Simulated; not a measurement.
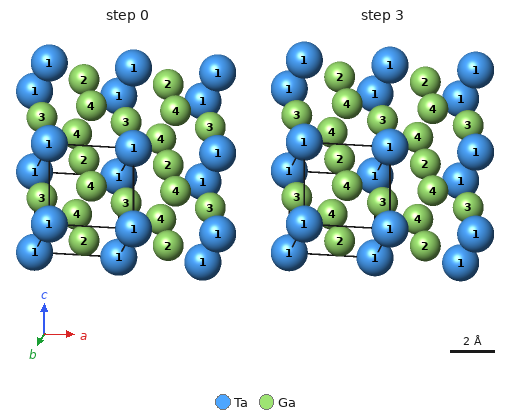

The structure of a crystal of TaGa₃ (a generated structure, set up in Pm-3m) (coarse preliminary run) before (left) and after (right) a relaxation, at one scale.

A spheres-only model of the cell of the calculation, repeated 2 × 1 × 2 with one cell outlined, seen from a free direction.

Theory: DFT PBE, scalar-relativistic, plane waves, PAW. (plane-wave cutoff 420 eV; k-point mesh 4 × 4 × 4; occupations gaussian; smearing width 0.1 eV; no spin polarisation; cell and atoms relaxed; force threshold 0.04 eV/Å; at most 70 steps)

What changed between the two?

Answer. The atoms keep their places relative to the cell (all moves are under 0.005 Å). The drawn cell changes as follows: a = b = c 3.963 → 4.034 Å (+1.8 %); the volume changes by +5.5 %. Near-neighbour distances that change, for instance: Ta1–Ga2 2.803 → 2.853 Å, Ga2–Ga3 2.803 → 2.853 Å. The space group stays Pm-3m (No. 221). After 2 accepted moves (3 points after the start) the energy has fallen by 63.8 meV per cell of the calculation. All forces vanish by symmetry, so only the cell relaxes. Pressure: 6.68 GPa at the start and −0.33 GPa at the end. At 1 point the geometry stayed and the basis and grid were re-selected for the new cell (energy shift of 1.4 meV per cell of the calculation at most each time).

Limits of the set-up: the k-point mesh is coarse for a cell with partly filled bands.

Cost: the PBE cell relaxation behind this (4 atoms in its input) took 16 s of wall time on one thread of Intel Xeon at 2.5 GHz (Skylake/Cascade Lake), with a peak memory of 0.36 GiB. Command: `dft run input.yaml --threads 1 --pin off --max-ram 2560MiB --backend cpu --events-out ev --progress --plain --runs-dir out`. The host was shared, and the program was a development build.
